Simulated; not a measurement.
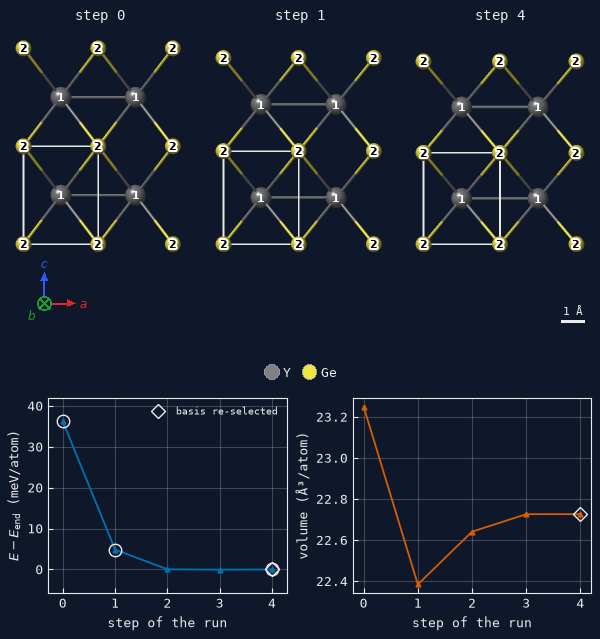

Frames of a relaxation of crystalline YGe (built on the CuAu (L1_0)_123 type), marked on the history of the run. The picture is a ball-and-stick view of the cell of the calculation, repeated 2 × 1 × 2 with one cell outlined, seen along the b axis.

Case: CuAu (L1_0) type (P4/mmm, No. 123).

All numbers below come from DFT PBE, scalar-relativistic, plane waves, PAW. (plane-wave cutoff 420 eV; k-point mesh 16 × 16 × 14; occupations gaussian; smearing width 0.1 eV; no spin polarisation; cell and atoms relaxed; force threshold 0.01 eV/Å; at most 80 steps)

### Describe the path.

The atoms keep their places relative to the cell (all moves are under 0.005 Å). The volume changes by −2.3 %, with a = b 3.286 → 3.363 Å (+2.4 %), c 4.307 → 4.018 Å (−6.7 %). Among the contacts that change: Y1–Y1 3.286 → 3.363 Å, Y1–Ge2 3.168 → 3.113 Å. The space group stays P4/mmm (No. 123). Over 3 accepted moves (4 points after the start) the energy falls by 36.2 meV per atom. All forces vanish by symmetry, so only the cell relaxes. Pressure: −2.34 GPa at the start and −0.01 GPa at the end. At 1 point the geometry stayed and the basis and grid were re-selected for the new cell (energy shift of less than 0.05 meV per atom at most each time). The run took 77 s on 1 thread of Arm Neoverse V2, with other jobs on the host, peak memory 0.49 GiB. Energy changes below include the shifts from bases selected anew. From step 0 to 1: volume −3.7 %, energy −31.3 meV per atom. From step 1 to 4: volume +1.5 %, energy −4.8 meV per atom.

```json
{"step": "0", "E − E(0), meV/atom": "0.00", "pressure, GPa": "-2.34", "volume, Å³/atom": "23.250", "note": ""}
{"step": "1", "E − E(0), meV/atom": "-31.34", "pressure, GPa": "0.70", "volume, Å³/atom": "22.384", "note": ""}
{"step": "2", "E − E(0), meV/atom": "-36.16", "pressure, GPa": "0.23", "volume, Å³/atom": "22.641", "note": ""}
{"step": "3", "E − E(0), meV/atom": "-36.24", "pressure, GPa": "-0.01", "volume, Å³/atom": "22.726", "note": ""}
{"step": "4", "E − E(0), meV/atom": "-36.19", "pressure, GPa": "-0.01", "volume, Å³/atom": "22.726", "note": "same geometry, new basis"}
```
